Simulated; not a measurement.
Run report: Ir, single-point calculation (part 2 of 2)

Continued. System: Ir (slab, 6 atoms in the cell). Method: DFT, PBEsol, all-electron LAPW, scalar-relativistic, no spin polarisation; 12×8×1 k-mesh, Fermi–Dirac smearing of 0.05 eV.

Geometry of the input (Å; fractional positions):
```
2.7192  0.0000  0.0000
0.0000  4.4080  0.0000
0.0000  0.0000  21.4949
Ir 0.7500  0.7500  0.3722
Ir 0.2500  0.2500  0.4087
Ir 0.2500  0.7500  0.4817
Ir 0.7500  0.2500  0.5183
Ir 0.7500  0.7500  0.5913
Ir 0.2500  0.2500  0.6278
```

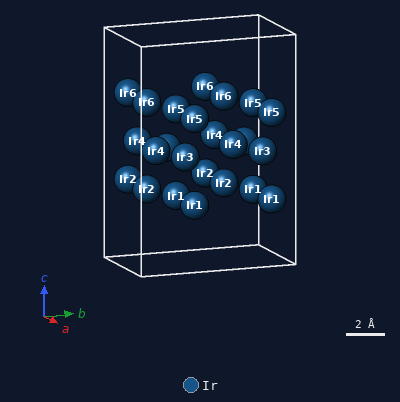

*The input geometry (spheres-only view of the 2 × 2 repeat of the cell, with the vacuum cut short, seen slightly off an axis; atoms are numbered from 1 in the order of the input). An atom can appear more than once, as a periodic image.*

## Output, continued
```
  k-point 1: bands = ["-278.7264", "-278.7264", "-278.7080", "-278.7080", "-278.6938", "-278.6938", "-278.6895", "-278.6895", "-278.6824", "-278.6824", "-278.3773", "-278.3773", "-278.3644", "-278.3644", "-278.3578", "-278.3578", "-278.3555", "-278.3555", "-278.3435", "-278.3435", "-278.0264", "-278.0264", "-278.0228", "-278.0228", "-277.9793", "-277.9793", "-277.9440", "-277.9440", "-277.8898", "-277.8898", "-86.2285", "-86.1849", "-85.8427", "-85.8415", "-85.4496", "-85.4496", "-50.6047", "-50.6046", "-50.6033", "-50.6031", "-50.5785", "-50.5775", "-50.5748", "-50.5715", "-50.5688", "-50.5687", "-50.5677", "-50.5642", "-50.5632", "-50.5626", "-50.2519", "-50.2519", "-50.2510", "-50.2510", "-50.2459", "-50.2459", "-50.2350", "-50.2349", "-50.2298", "-50.2298", "-50.2212", "-50.2212", "-50.2204", "-50.2204", "-49.9175", "-49.9175", "-49.9143", "-49.9143", "-49.8693", "-49.8693", "-49.8558", "-49.8558", "-49.8296", "-49.8296", "-49.7781", "-49.7781", "-49.7739", "-49.7739", "-43.3271", "-43.1820", "-43.1417", "-42.9343", "-42.9025", "-42.7919", "-42.7865", "-42.7157", "-42.5871", "-42.5528", "-42.4775", "-42.4694", "-42.1927", "-42.1906", "-42.1686", "-42.1619", "-42.1325", "-42.1309", "-3.3825", "-1.4021", "-0.6666", "-0.5881", "-0.1702", "0.5237", "0.9339", "2.2538", "2.5605", "2.8173", "2.9063", "3.0417", "3.1249", "3.6244", "3.6766", "3.7838", "3.9488", "3.9824", "4.2432", "4.3390", "4.7238", "4.9431", "5.0366", "5.6606", "5.7281", "5.7441", "5.9957", "6.1359", "7.1763", "7.3960", "7.3967", "7.4041", "7.9392", "7.9730", "8.1387", "10.7564", "11.6506", "12.4305", "12.6609", "12.9257", "13.9893", "14.5181", "14.9340", "15.0967", "15.9414", "16.8575", "17.4849", "17.5298", "17.5574", "18.1638", "18.5751", "19.6712"]
  k-point 2: bands = ["-278.7264", "-278.7264", "-278.7080", "-278.7080", "-278.6938", "-278.6938", "-278.6895", "-278.6895", "-278.6824", "-278.6824", "-278.3773", "-278.3773", "-278.3644", "-278.3644", "-278.3578", "-278.3578", "-278.3555", "-278.3555", "-278.3435", "-278.3435", "-278.0264", "-278.0264", "-278.0228", "-278.0228", "-277.9793", "-277.9793", "-277.9440", "-277.9440", "-277.8898", "-277.8898", "-86.2233", "-86.1899", "-85.8423", "-85.8413", "-85.4501", "-85.4501", "-50.6047", "-50.6046", "-50.6032", "-50.6031", "-50.5785", "-50.5778", "-50.5744", "-50.5719", "-50.5689", "-50.5681", "-50.5679", "-50.5638", "-50.5637", "-50.5626", "-50.2519", "-50.2519", "-50.2510", "-50.2510", "-50.2459", "-50.2459", "-50.2350", "-50.2350", "-50.2298", "-50.2298", "-50.2212", "-50.2212", "-50.2204", "-50.2204", "-49.9175", "-49.9175", "-49.9143", "-49.9143", "-49.8693", "-49.8693", "-49.8558", "-49.8558", "-49.8296", "-49.8296", "-49.7781", "-49.7781", "-49.7739", "-49.7739", "-43.3006", "-43.1823", "-43.1533", "-42.9169", "-42.8488", "-42.8038", "-42.7762", "-42.7491", "-42.5738", "-42.5692", "-42.4698", "-42.4634", "-42.2009", "-42.2000", "-42.1981", "-42.1909", "-42.1287", "-42.1260", "-2.9020", "-1.1161", "-0.7935", "-0.5348", "-0.0397", "0.6073", "1.3816", "1.4938", "2.4503", "2.4663", "2.7401", "2.8720", "3.2911", "3.3302", "3.6051", "3.6686", "3.8340", "3.8501", "4.2561", "4.4450", "5.2286", "5.2648", "5.2750", "5.8201", "5.8466", "5.9228", "6.2823", "6.3662", "6.7654", "6.8612", "7.2863", "7.3171", "7.7233", "7.7735", "8.0098", "9.2987", "11.0893", "11.5744", "12.7815", "12.8068", "13.7788", "14.8088", "15.2018", "15.9414", "16.6894", "16.9176", "17.1037", "17.1138", "17.9212", "18.3832", "18.7583", "18.9561"]
  k-point 34: bands = ["-278.7264", "-278.7264", "-278.7080", "-278.7080", "-278.6938", "-278.6938", "-278.6895", "-278.6895", "-278.6824", "-278.6824", "-278.3773", "-278.3773", "-278.3644", "-278.3644", "-278.3578", "-278.3578", "-278.3555", "-278.3555", "-278.3435", "-278.3435", "-278.0264", "-278.0264", "-278.0228", "-278.0228", "-277.9793", "-277.9793", "-277.9440", "-277.9440", "-277.8898", "-277.8898", "-86.1845", "-86.1845", "-85.8203", "-85.8203", "-85.4293", "-85.4293", "-50.6069", "-50.6069", "-50.6004", "-50.6004", "-50.5786", "-50.5786", "-50.5722", "-50.5722", "-50.5706", "-50.5706", "-50.5679", "-50.5679", "-50.5615", "-50.5615", "-50.2504", "-50.2504", "-50.2502", "-50.2502", "-50.2498", "-50.2498", "-50.2355", "-50.2355", "-50.2287", "-50.2287", "-50.2233", "-50.2233", "-50.2187", "-50.2187", "-49.9193", "-49.9193", "-49.9147", "-49.9147", "-49.8664", "-49.8664", "-49.8581", "-49.8581", "-49.8302", "-49.8302", "-49.7780", "-49.7780", "-49.7738", "-49.7738", "-43.3887", "-43.3887", "-43.1522", "-43.1522", "-42.9001", "-42.9001", "-42.8956", "-42.8956", "-42.7587", "-42.7587", "-42.5477", "-42.5477", "-42.4616", "-42.4616", "-42.1762", "-42.1762", "-42.1175", "-42.1175", "-0.5237", "-0.5237", "-0.1631", "-0.1631", "0.6989", "0.6989", "1.3927", "1.3927", "1.5567", "1.5567", "2.4691", "2.4691", "3.7610", "3.7610", "4.2458", "4.2458", "4.5509", "4.5509", "5.0516", "5.0516", "5.9844", "5.9844", "6.4705", "6.4705", "7.0001", "7.0001", "7.5370", "7.5370", "7.9176", "7.9176", "9.0621", "9.0621", "9.8577", "9.8577", "10.2263", "10.2263", "13.0730", "13.0730", "14.5064", "14.5064", "15.4785", "15.4785", "17.0597", "17.0597", "17.7310", "17.7310", "18.2496", "18.2496", "18.3123", "18.3123", "19.4630", "19.4630"]
--- Löwdin populations: 6 sites ---
  site symbol       q [e]
     0     Ir     76.8601
     1     Ir     76.8310
     2     Ir     76.7678
     3     Ir     76.7678
     4     Ir     76.8310
     5     Ir     76.8601
  spilling = 0.002342 (of n_electrons = 462.000000)
```

## File dos.tsv
```
# E-E_F[eV]	g_bin_mean(E)[states/eV]	N(E)
# format = dft-dos/2
# fermi_ev = 6.697961
# fermi_mp_grid = 12 8 1
# fermi_mp_shift = 0 0 0
# tetrahedron_fermi_ev = 6.719435
# g_bin_mean(E): the states in a bin one row spacing wide, centred on E, divided by that spacing. States that the method places at a single energy (under output.dos.method: tetrahedron, those of a tetrahedron whose four corners have one energy) are counted whole in the row whose bin holds that energy (on the edge of two bins, in the lower row). The sum of g_bin_mean over a run of rows, times the row spacing, is the number of states from half a spacing under the first of them to half a spacing over the last (a plain sum, not the trapezoid rule).
-14.000000	0.000000e0	1.920000e2
-13.800000	0.000000e0	1.920000e2
-13.600000	0.000000e0	1.920000e2
-13.400000	0.000000e0	1.920000e2
-13.200000	0.000000e0	1.920000e2
-13.000000	0.000000e0	1.920000e2
-12.800000	0.000000e0	1.920000e2
-12.600000	0.000000e0	1.920000e2
-12.400000	0.000000e0	1.920000e2
-12.200000	0.000000e0	1.920000e2
-12.000000	0.000000e0	1.920000e2
-11.800000	0.000000e0	1.920000e2
-11.600000	0.000000e0	1.920000e2
-11.400000	0.000000e0	1.920000e2
-11.200000	0.000000e0	1.920000e2
-11.000000	0.000000e0	1.920000e2
-10.800000	0.000000e0	1.920000e2
-10.600000	0.000000e0	1.920000e2
-10.400000	0.000000e0	1.920000e2
-10.200000	1.388872e-1	1.920029e2
-10.000000	4.026019e-1	1.920707e2
-9.800000	3.561241e-1	1.921423e2
-9.600000	4.152539e-1	1.922202e2
-9.400000	4.073961e-1	1.923038e2
-9.200000	4.205819e-1	1.923855e2
-9.000000	4.464285e-1	1.924722e2
-8.800000	4.787662e-1	1.925645e2
-8.600000	5.099875e-1	1.926635e2
-8.400000	5.416973e-1	1.927686e2
-8.200000	7.080923e-1	1.928813e2
-8.000000	1.184918e0	1.930806e2
-7.800000	1.356620e0	1.933282e2
-7.600000	1.790763e0	1.936450e2
-7.400000	3.743065e0	1.940827e2
-7.200000	6.247770e0	1.952614e2
-7.000000	4.551848e0	1.962867e2
-6.800000	4.358360e0	1.972276e2
-6.600000	6.466583e0	1.981270e2
-6.400000	7.461866e0	1.996270e2
-6.200000	3.975934e0	2.007954e2
-6.000000	5.207637e0	2.015946e2
-5.800000	5.123704e0	2.028214e2
-5.600000	5.466115e0	2.039644e2
-5.400000	5.681270e0	2.049121e2
-5.200000	6.277524e0	2.061645e2
-5.000000	6.157931e0	2.073734e2
-4.800000	5.604790e0	2.085699e2
-4.600000	7.563489e0	2.099803e2
-4.400000	5.198424e0	2.110188e2
-4.200000	1.136553e1	2.125309e2
-4.000000	7.007692e0	2.148541e2
-3.800000	8.907236e0	2.161215e2
-3.600000	6.918572e0	2.177409e2
-3.400000	1.074671e1	2.195230e2
-3.200000	9.297671e0	2.216843e2
-3.000000	9.378811e0	2.232694e2
-2.800000	8.602703e0	2.253817e2
-2.600000	6.174872e0	2.266854e2
-2.400000	1.041289e1	2.283772e2
-2.200000	7.407560e0	2.300930e2
-2.000000	6.492553e0	2.315907e2
-1.800000	5.512763e0	2.327413e2
-1.600000	6.981584e0	2.339335e2
-1.400000	6.350769e0	2.353925e2
-1.200000	4.801913e0	2.364530e2
-1.000000	8.104074e0	2.376286e2
-0.800000	7.532340e0	2.392955e2
-0.600000	8.297126e0	2.408927e2
-0.400000	8.086608e0	2.424370e2
-0.200000	8.624667e0	2.443605e2
0.000000	8.333213e0	2.458311e2
0.200000	9.752913e0	2.476567e2
0.400000	7.024700e0	2.493577e2
0.600000	1.042560e1	2.511002e2
0.800000	7.722816e0	2.529481e2
1.000000	6.769791e0	2.543854e2
1.200000	5.234893e0	2.555879e2
1.400000	3.118283e0	2.564274e2
1.600000	2.763377e0	2.570161e2
1.800000	2.492721e0	2.575317e2
2.000000	2.363600e0	2.580182e2
2.200000	2.113615e0	2.584691e2
2.400000	1.789117e0	2.588578e2
2.600000	1.678866e0	2.592008e2
2.800000	1.609820e0	2.595283e2
3.000000	1.529254e0	2.598435e2
3.200000	2.081864e0	2.602045e2
3.400000	1.775392e0	2.606041e2
3.600000	1.448211e0	2.609089e2
3.800000	1.525086e0	2.612054e2
4.000000	1.673441e0	2.615234e2
4.200000	1.891504e0	2.618770e2
4.400000	2.146501e0	2.622955e2
4.600000	2.188899e0	2.627164e2
4.800000	2.162627e0	2.631632e2
5.000000	1.874065e0	2.635582e2
5.200000	1.870641e0	2.639356e2
5.400000	1.791542e0	2.642985e2
5.600000	1.927903e0	2.646705e2
5.800000	2.546558e0	2.651085e2
6.000000	2.169223e0	2.655618e2
6.200000	3.195428e0	2.661158e2
6.400000	3.187962e0	2.667680e2
6.600000	2.963135e0	2.673826e2
6.800000	3.285526e0	2.679914e2
7.000000	3.451584e0	2.687128e2
7.200000	3.219995e0	2.693276e2
7.400000	3.132488e0	2.700137e2
7.600000	3.046418e0	2.705759e2
7.800000	3.649658e0	2.712623e2
8.000000	4.775937e0	2.720702e2
```

## Results in brief

| quantity | value |
| --- | --- |
| outcome | converged |
| electrons in bands | 246 |
| free energy | −2909333.6158 eV |
| Fermi energy | 6.698 eV |
| electronic character | metal |
| largest force (length of the vector) | 1.641 eV/Å |
| hardware | 2 threads of Arm Neoverse V2, 24 GiB of memory available, shared host |
| wall time | 8.2 min (CPU time 16 min) |
| peak memory | 2 GiB |

## Notes

Spin–orbit coupling is left out, which matters for Ir.
